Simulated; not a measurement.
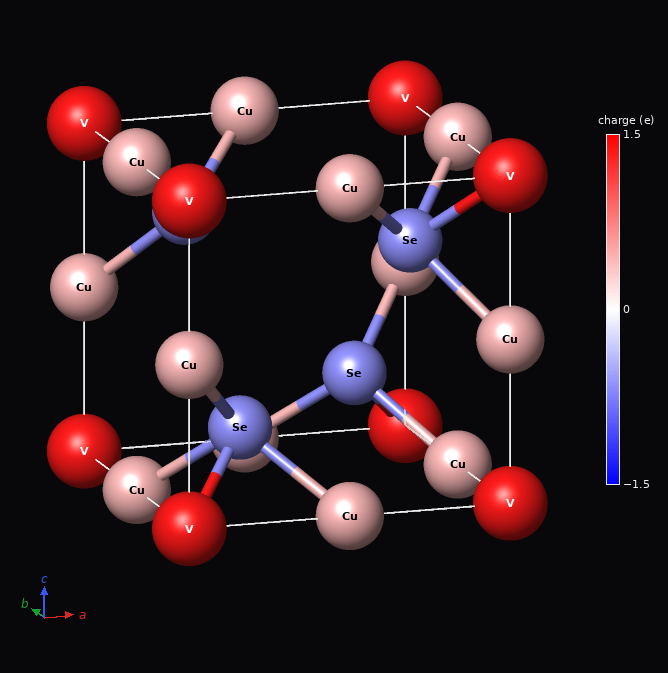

View slightly off an axis, drawn as a ball-and-stick model. The parallelepiped is the simulation cell. The atoms of this VCu₃Se₄ cell are coloured by their Bader charge.

The numbers come from DFT, PAW plane waves, r2SCAN, using a basis cut at 500 eV, a 6×6×6 mesh of k-points, cold smearing of 0.026 eV, no spin polarisation.

Question: Which way does the charge move?

Answer: Most positive: V; most negative: Se. Charges: about V +1.3 e; Cu +0.4 e; Se -0.6 e.

Where the cell comes from: a generated cell, made by putting these elements into a known structure type (the compound may or may not exist in this form). No relaxation was applied. It was run through an electronic-structure code as a DFT input.

At this level of theory the cell isn't at rest (compressed, at 4 GPa and force components up to 0.8 eV/Å), so its distances can differ from those at equilibrium, the more so the softer the solid.

Cost: the run behind this (8 atoms in its input) took 4.6 min of wall time on one thread of Arm Neoverse V1, with a peak memory of 1.2 GiB. The host was shared with other jobs. The program was a development build.
